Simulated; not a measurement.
**Fe₃Co: one change and its effect**

System: Fe₃Co (Cmmm, 4 atoms in the cell).
Method of run A: DFT PBE, scalar-relativistic, plane waves, PAW, spin-polarised.

The structure was made by a generator, so it may or may not be a known phase. Text and figures count atoms from 1; the logs count them from 0 in places.

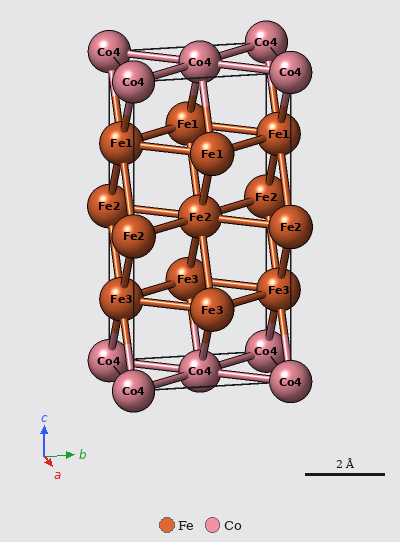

**Figure 1.** The starting structure (ball-and-stick view of the cell 2 times as large as that of the calculation, set on its symmetry axes, seen slightly off an axis; atoms are numbered from 1 in the order of the input). Near neighbours in the crystal (not all of them lie inside the picture): Fe has 2 Co at 2.48 Å and 6 Fe at 2.49 to 2.50 Å; Fe has 8 Fe at 2.49 to 2.50 Å; Co has 4 Co at 2.49 Å and 4 Fe at 2.48 Å.

Input file, run A:
```yaml
crystal:
  lattice:
    - [1.4336301988, -2.0360054467, 0.0]
    - [1.4336301988, 2.0360054467, 0.0]
    - [0.0, 0.0, 8.1380825835]
  atoms:
    - { symbol: Fe, position: [0.5, 0.5, 0.7519052431], spin: 2.8 }
    - { symbol: Fe, position: [0.0, 0.0, 0.5], spin: 2.67 }
    - { symbol: Fe, position: [0.5, 0.5, 0.2480947569], spin: 2.8 }
    - { symbol: Co, position: [0.0, 0.0, 0.0], spin: 2.08 }
basis:
  ecutwfc: 420
kpoints:
  mp_grid: { grid: [20, 20, 6] }
hamiltonian:
  xc: pbe
scf:
  occupations: { method: gaussian, width: 0.1 }
output:
  forces: true
  stress: true
  eigenvalues: true
  populations: true
magnetization:
  spin_polarized: true
relax:
  adjacent_minimum: "off"
  f_tol: 0.01
  max_steps: 30
  cell: { stress_tol: 0.1, fix: [volume] }
```

Command:
```bash
dft run input.yaml --threads 4 --pin off --max-ram 8192MiB --backend cpu --events-out ev --progress --plain --runs-dir out
```

Hardware: 4 threads of Intel Xeon (Granite Rapids), 176 GiB of memory available, shared host.

Output, shortened to warnings, some set-up lines, iterations and results (run A):
```
Basis set: ecut = 420 eV, 917 PW (Γ), exchange–correlation on 36×36×120 points (8 copies of the dense FFT grid, shifted against one another)
Symmetry: 8 space group operations
k-points: 444 of 2400
Initial density: superposition of atomic densities (chi_scale 0.1, normalization cell)
[...]
SCF iter   1: F=—  HF=-18567.071944 eV  |F-HF|=—  |Δ(HF+E_count)|=         —  Δρ=8.31e-2 (↑3.94e-2 ↓8.31e-2)  dr2=4.40e0  dr2_m=3.74e-1  M=9.537 μB ∫|m|=9.733 μB  β_m=0.30  …
SCF iter   2: F=—  HF=-18565.860830 eV  |F-HF|=—  |Δ(HF+E_count)|=    1.21e0  Δρ=4.27e-2 (↑1.32e-2 ↓4.27e-2)  dr2=6.33e-1  dr2_m=2.85e-1  M=9.595 μB ∫|m|=9.877 μB  β_m=0.39  …
SCF iter   3: F=—  HF=-18566.746242 eV  |F-HF|=—  |Δ(HF+E_count)|=   8.85e-1  Δρ=1.70e-2 (↑1.70e-2 ↓1.57e-2)  dr2=1.25e-1  dr2_m=9.74e-2  M=9.538 μB ∫|m|=9.946 μB  β_m=0.60  …
SCF iter   4: F=—  HF=-18567.542756 eV  |F-HF|=—  |Δ(HF+E_count)|=         —  Δρ=1.44e-2 (↑1.07e-2 ↓1.44e-2)  dr2=1.37e-1  dr2_m=1.71e-2  M=9.419 μB ∫|m|=9.946 μB  β_m=0.60  …
SCF iter   5: F=—  HF=-18567.634061 eV  |F-HF|=—  |Δ(HF+E_count)|=   9.13e-2  Δρ=6.24e-3 (↑6.24e-3 ↓3.01e-3)  dr2=2.70e-2  dr2_m=2.73e-3  M=9.391 μB ∫|m|=9.944 μB  β_m=0.60  …
[... 37 lines ...]
SCF iter   6: F=—  HF=-18567.640095 eV  |F-HF|=—  |Δ(HF+E_count)|=  3.64e-11  Δρ=1.37e-7 (↑1.37e-7 ↓1.24e-7)  dr2=8.17e-12  dr2_m=6.51e-12  M=9.354 μB ∫|m|=9.935 μB  β_m=0.79 …
SCF iter   7: F=—  HF=-18567.640095 eV  |F-HF|=—  |Δ(HF+E_count)|=  2.18e-11  Δρ=1.77e-7 (↑1.77e-7 ↓1.44e-7)  dr2=2.33e-11  dr2_m=1.74e-12  M=9.354 μB ∫|m|=9.935 μB  β_m=0.60 …
SCF iter   8: F=-18567.640095 eV  HF=-18567.640095 eV  |F-HF|=5.46e-11  |Δ(HF+E_count)|=  3.64e-12  Δρ=2.78e-7 (↑7.54e-8 ↓2.78e-7)  dr2=6.45e-11  dr2_m=5.16e-12  M=9.354 μB …
SCF 4 converged in 8 iterations: F = -18567.640095 eV  dr2 = 6.45e-11
relax step   4: F+E_penalty+E_count = -18567.64009456 eV  Δ(F+E_penalty+E_count) = -3.840e-6 eV  max|allowed force component| = 3.120e-4 eV/Å  Δτ_max = 0.0000 Å  P = -5.018 …
basis re-selected at this cell: Δ(F+E_penalty+E_count) = -3.840e-6 eV, ΔP = -0.000 GPa vs the last step (what re-selecting the basis moved, of the pressure what is left beyond the Pulay correction that the steps carried, after the strain that the cell walked since its last selection, with what the …
SCF converged after 8 iterations
Magnetization: 9.3539 μB (37.1769 up, 27.8231 down)
Absolute magnetization: 9.9356 μB (∫|ρ↑−ρ↓|, with the PAW one-centre terms)
Spin contamination: 0.1862 ħ² per cell (⟨S²⟩ above its minimum at these occupations)
Per-site moments (μB) at R_I (Å): [(2.59942134070131, 1.0201359518916115), (2.4846009281702313, 1.0278464997730792), (2.599421340701311, 1.0201359518916107), (1.9080936807791478, 1.0201359518916107)]
Free energy (F): -18567.640095 eV
Harris-Foulkes:  -18567.640095 eV  (|F-HF|=5.46e-11)
Internal energy: -18567.627419 eV  (E = F + TS)
E sigma→0 (E₀):  -18567.633757 eV
Entropy (-TS):   -0.012676 eV (-3.169 meV/atom)
Fermi energy:    17.505985 eV
--- Per-component energies (eV) ---
  E_band       = -952.115919
  E_kinetic    = 1497.591283
  E_local      = -9344.645985  (includes V_loc(G=0)·N_el)
  E_nonlocal   = 1114.031366
  E_hartree    = 3912.871606
  E_xc         = -510.173729
  E_vxc        = -657.187789  (∫ρ·V_xc dr)
  E_paw        = -5616.092937  (= ΣΔE_a)
  E_vpaw       = -1387.650382  (= ΣTr[D̂ρ^β])
  E_aug_tail   = 0.002535  (compensation charges beyond the density's cutoff)
  E_ewald      = -9621.211558
  E_smearing   = -0.012676  (= −TS)
  E_closure    = 0.000000  (closes the sum)
  Σ components = -18567.640095   (vs F -18567.640095, Δ=0.00e0)
--- Forces (eV/Å), atoms counted from 1 ---
  atom   1  Fe     0.00000000     0.00000000     0.00031202
  atom   2  Fe     0.00000000     0.00000000     0.00000000
  atom   3  Fe     0.00000000     0.00000000    -0.00031202
  atom   4  Co     0.00000000     0.00000000     0.00000000
  max |Σ_I F_I| component: 1.97e-31 eV/Å
--- Stress (GPa, compression-positive) ---
       -5.019750       0.000000      -0.000000
        0.000000      -5.018159       0.000000
       -0.000000       0.000000      -5.016712
  P = ⅓ Tr σ = -5.0182 GPa (-50.182 kbar)
--- Relaxed structure (3 steps of the walk, 3 accepted, 1 SCFs on fresh bases) ---
[...]
```

For run B the input was changed thus:
```diff
+  hubbard: { sites: [{ species: Co, l: d, u_eff: 2.0 }], double_counting: amf }
-  populations: true
```

What does this change do to the results?

The total energies belong to different models, so their difference says nothing on which is more stable or more accurate. The pressure goes from −5.02 to −4.32 GPa. The SCF takes 53 iterations over all geometry steps against 39.

Output, shortened to warnings, some set-up lines, iterations and results (run B):
```
Basis set: ecut = 420 eV, 917 PW (Γ), exchange–correlation on 36×36×120 points (8 copies of the dense FFT grid, shifted against one another)
Symmetry: 8 space group operations
k-points: 444 of 2400
Initial density: superposition of atomic densities (chi_scale 0.1, normalization cell)
[...]
SCF iter   1: F=—  HF=-18567.082690 eV  |F-HF|=—  |Δ(HF+E_count)|=         —  Δρ=5.50e-2 (↑2.23e-2 ↓5.50e-2)  dr2=1.94e0  dr2_m=3.40e-1  M=9.494 μB ∫|m|=9.582 μB  β_m=0.30  …
SCF iter   2: F=—  HF=-18567.330226 eV  |F-HF|=—  |Δ(HF+E_count)|=   2.48e-1  Δρ=3.36e-2 (↑2.19e-2 ↓3.36e-2)  dr2=6.98e-1  dr2_m=1.30e-1  M=9.328 μB ∫|m|=9.497 μB  β_m=0.30  …
SCF iter   3: F=—  HF=-18567.507059 eV  |F-HF|=—  |Δ(HF+E_count)|=   1.77e-1  Δρ=3.82e-2 (↑1.05e-2 ↓3.82e-2)  dr2=1.22e0  dr2_m=1.81e-1  M=9.457 μB ∫|m|=9.708 μB  β_m=0.30  …
SCF iter   4: F=—  HF=-18567.566376 eV  |F-HF|=—  |Δ(HF+E_count)|=   5.93e-2  Δρ=1.69e-2 (↑1.08e-2 ↓1.69e-2)  dr2=1.52e-1  dr2_m=7.19e-2  M=9.394 μB ∫|m|=9.710 μB  β_m=0.30  …
SCF iter   5: F=—  HF=-18567.637573 eV  |F-HF|=—  |Δ(HF+E_count)|=   7.12e-2  Δρ=1.38e-2 (↑9.28e-3 ↓1.38e-2)  dr2=7.39e-2  dr2_m=4.90e-2  M=9.376 μB ∫|m|=9.747 μB  β_m=1.00  …
[... 51 lines ...]
SCF iter   7: F=—  HF=-18567.773252 eV  |F-HF|=—  |Δ(HF+E_count)|=   1.00e-9  Δρ=1.01e-6 (↑3.17e-7 ↓1.01e-6)  dr2=6.27e-10  dr2_m=6.53e-11  M=9.312 μB ∫|m|=9.890 μB  β_m=0.76 …
SCF iter   8: F=—  HF=-18567.773252 eV  |F-HF|=—  |Δ(HF+E_count)|=  1.27e-10  Δρ=1.24e-6 (↑3.87e-7 ↓1.24e-6)  dr2=1.27e-9  dr2_m=8.19e-11  M=9.312 μB ∫|m|=9.890 μB  β_m=0.88  …
SCF iter   9: F=-18567.773252 eV  HF=-18567.773252 eV  |F-HF|=6.55e-11  |Δ(HF+E_count)|=  4.37e-11  Δρ=2.21e-7 (↑1.02e-7 ↓2.21e-7)  dr2=6.07e-11  dr2_m=1.73e-12  M=9.312 μB …
SCF 4 converged in 9 iterations: F = -18567.773252 eV  dr2 = 6.07e-11
relax step   4: F+E_penalty+E_count = -18567.77325169 eV  Δ(F+E_penalty+E_count) = -3.788e-6 eV  max|allowed force component| = 4.058e-4 eV/Å  Δτ_max = 0.0000 Å  P = -4.323 …
basis re-selected at this cell: Δ(F+E_penalty+E_count) = -3.788e-6 eV, ΔP = +0.000 GPa vs the last step (what re-selecting the basis moved, of the pressure what is left beyond the Pulay correction that the steps carried, after the strain that the cell walked since its last selection, with what the …
SCF converged after 9 iterations
Magnetization: 9.3123 μB (37.1561 up, 27.8439 down)
Absolute magnetization: 9.8912 μB (∫|ρ↑−ρ↓|, with the PAW one-centre terms)
Spin contamination: 0.1909 ħ² per cell (⟨S²⟩ above its minimum at these occupations)
Per-site moments (μB) at R_I (Å): [(2.5856873597450556, 1.024659049741163), (2.46373268588659, 1.0255821087067334), (2.5856873597450556, 1.0246590497411625), (1.9156066413606774, 1.0246590497411625)]
Free energy (F): -18567.773252 eV
Harris-Foulkes:  -18567.773252 eV  (|F-HF|=6.55e-11)
Internal energy: -18567.760742 eV  (E = F + TS)
E sigma→0 (E₀):  -18567.766997 eV
Entropy (-TS):   -0.012510 eV (-3.127 meV/atom)
Fermi energy:    17.504104 eV
--- Per-component energies (eV) ---
  E_band       = -952.606280
  E_kinetic    = 1497.461320
  E_local      = -9339.789728  (includes V_loc(G=0)·N_el)
  E_nonlocal   = 1114.074138
  E_hartree    = 3910.380485
  E_xc         = -510.195036
  E_vxc        = -657.209673  (∫ρ·V_xc dr)
  E_hubbard    = -0.211434  (on-site DFT+U / exact-exchange correction)
  E_vhub       = -0.422867  (the Hubbard potential's part of the band-sum identity)
  E_paw        = -5616.037234  (= ΣΔE_a)
  E_vpaw       = -1387.483153  (= ΣTr[D̂ρ^β])
  E_aug_tail   = 0.002541  (compensation charges beyond the density's cutoff)
  E_ewald      = -9623.445793
  E_smearing   = -0.012510  (= −TS)
  E_closure    = -0.000000  (closes the sum)
  Σ components = -18567.773252   (vs F -18567.773252, Δ=0.00e0)
DFT+U double counting: amf (around mean field; hamiltonian.hubbard.double_counting)
--- Forces (eV/Å), atoms counted from 1 ---
  atom   1  Fe     0.00000000     0.00000000     0.00040582
  atom   2  Fe     0.00000000    -0.00000000     0.00000000
  atom   3  Fe     0.00000000    -0.00000000    -0.00040582
  atom   4  Co     0.00000000     0.00000000     0.00000000
  max |Σ_I F_I| component: 5.42e-20 eV/Å
--- Stress (GPa, compression-positive) ---
       -4.330233      -0.000000      -0.000000
       -0.000000      -4.333951       0.000000
[...]
```

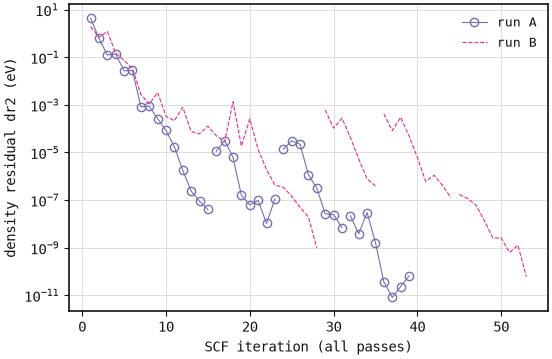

**Figure 2.** Convergence of the two runs: density residual dr2 against the SCF iteration. A break in a curve parts two SCF passes. Run A takes 39 iterations in all, and run B takes 53.

The two runs side by side:

```csv
quantity,run A,run B
outcome,converged,converged
free energy per atom (eV),−4641.9100,−4641.9433
"energy per atom, smearing taken to zero (eV)",−4641.9084,−4641.9417
gap on the mesh (eV),0.00,0.00
net moment of the cell (μB),9.35,9.31
absolute moment of the cell (μB),9.94,9.89
pressure (GPa),−5.02,−4.32
largest force (eV/Å),0.000,0.000
SCF iterations,39,53
irreducible k-points,444,444
wall time (shared host),73 s,79 s
```

For run A: The cell is under a tension of 5.0 GPa at this level, so it is not at its equilibrium volume.
